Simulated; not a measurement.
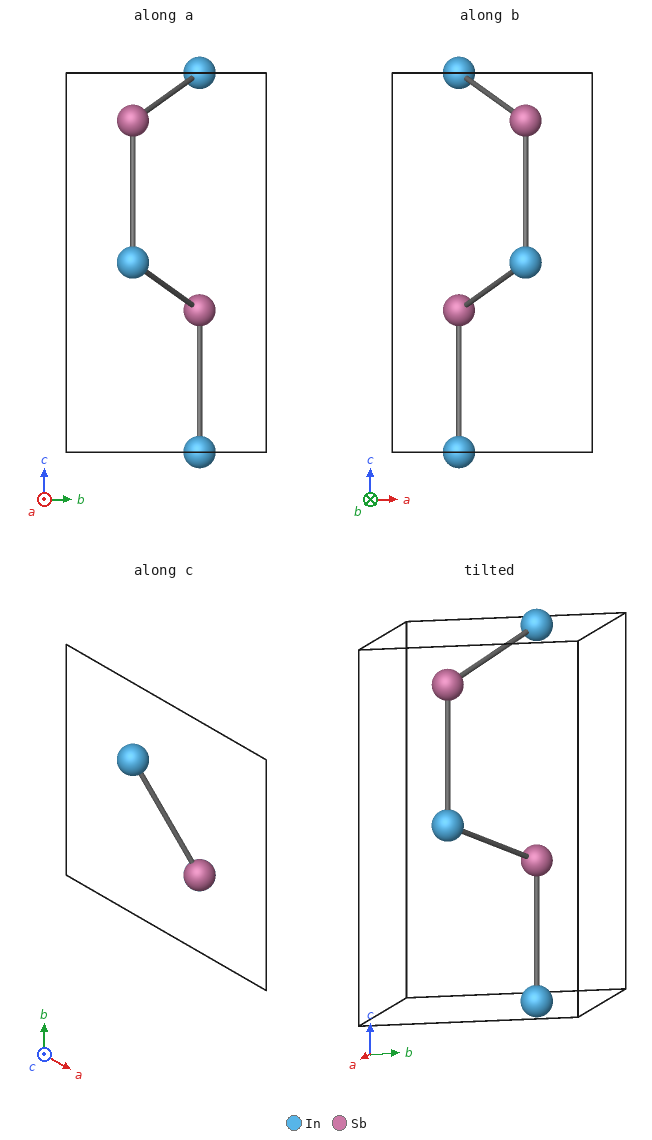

Ball-and-stick representation of a periodic structure, projected along the a axis, along the b axis, along the c axis and slightly off an axis. The frame is the conventional unit cell; atoms at its boundary are shown with their periodic copies.

Lattice parameters: a = 4.6841 Å, b = 4.6841 Å, c = 7.7003 Å, α = 90.000°, β = 90.000°, γ = 120.000°.

Transcribe the picture into a CIF in P1 with every atom of the cell.

Answer.
```cif
data_structure
_symmetry_space_group_name_H-M 'P 1'
_symmetry_Int_Tables_number 1
_cell_length_a 4.6841
_cell_length_b 4.6841
_cell_length_c 7.7003
_cell_angle_alpha 90.000
_cell_angle_beta 90.000
_cell_angle_gamma 120.000
_cell_volume 146.31
loop_
_atom_site_label
_atom_site_type_symbol
_atom_site_fract_x
_atom_site_fract_y
_atom_site_fract_z
_atom_site_occupancy
In1 In 0.3333 0.6667 0.0004 1
In2 In 0.6667 0.3333 0.5004 1
Sb1 Sb 0.3333 0.6667 0.3746 1
Sb2 Sb 0.6667 0.3333 0.8746 1
```

The cell started as a structure type filled with these elements by a generator (whether the compound takes this form wasn't checked). It was relaxed with the program, DFT, PBE, plane waves, PAW.

Timing: the PBE relaxation behind this (4 atoms in its input) took 20 s of wall time on 2 threads of Arm Neoverse V1, with a peak memory of 0.41 GiB. Launch command: `dft run input.yaml --threads 2 --pin off --max-ram 2211MiB --backend cpu --events-out ev --progress --plain --runs-dir out`. The host was shared with other jobs. The program was a development build.
